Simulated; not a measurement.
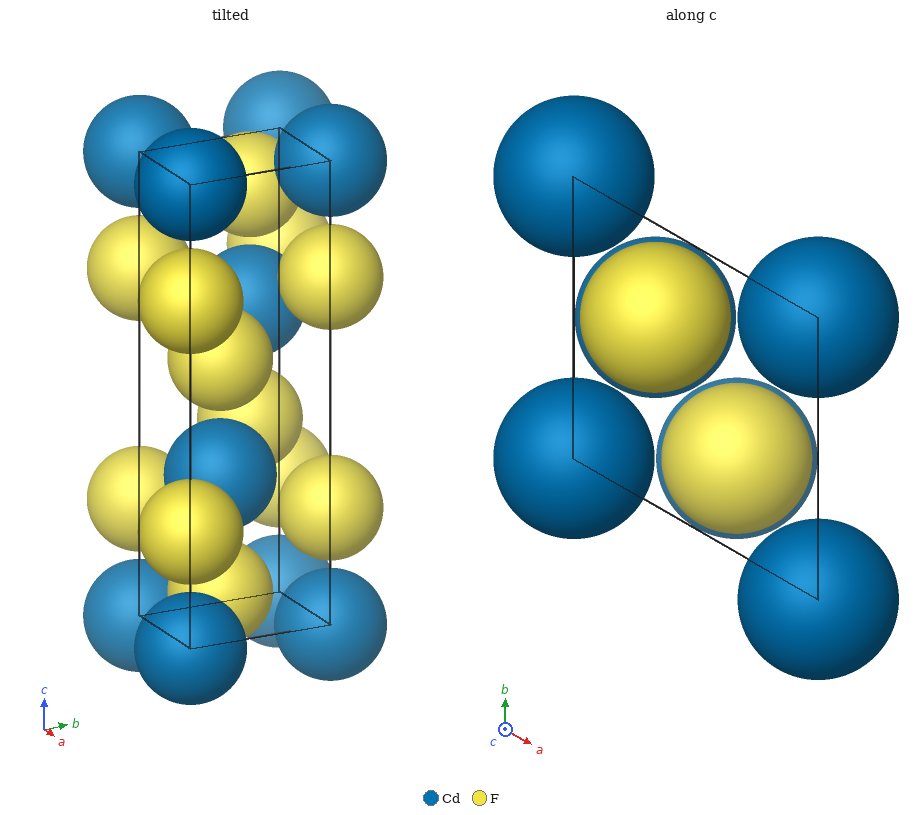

A space-filling rendering, viewed slightly off an axis and along the c axis. Atoms at the boundary of the conventional unit cell (the box) are drawn once for each face, edge or corner they touch.

CdF$_{2}$, space group R-3m (No. 166), a = 3.810 Å, b = 3.810 Å, c = 9.083 Å, α = 90.00°, β = 90.00°, γ = 120.00°. Source of the structure: a structure type filled with these elements by a generator (whether the compound takes this form wasn't checked). The cell was then strained or its atoms displaced on purpose. It was the input of a calculation with the program.

This one geometry was computed with an electronic-structure code (DFT, plane waves, PAW) at three levels of theory: r2SCAN, PBE and HSE06. It was relaxed with r2SCAN and then strained.

Question: Which level gives the highest pressure at this volume, and what does that say about its equilibrium volume?

Answer: Highest: PBE (8.9 GPa), which points to the largest equilibrium volume. Lowest, with the smallest volume: r2SCAN (3.3 GPa). Levels within 0.5 GPa of each other can't be told apart.

Question: How does the band gap change with the level of theory?

Answer: PBE: a gap of 3.20 eV, indirect; r2SCAN: a gap of 3.89 eV, indirect; HSE06: a gap of 5.32 eV, indirect.

Question: Collect the results in a table.

Answer:
| level | cutoff (eV) | k-mesh of the run's cell | gap (eV) | pressure (GPa) |
| --- | --- | --- | --- | --- |
| r2SCAN | 500 | 8×8×8 | 3.89 | 3.3 |
| PBE | 420 | 8×8×8 | 3.20 | 8.9 |
| HSE06 | 420 | 6×6×6 | 5.32 | 5.0 |

Gaps are taken on the k-mesh, the band path or extra points of each run.

Wall times with 3 atoms in the input: PBE single point, 1.2 s; r2SCAN single point, 2.4 s; HSE06 single point, 26 s. They ran on 4 threads (processor not recorded). The times give a sense of scale, and aren't a controlled comparison. The program was a development build.
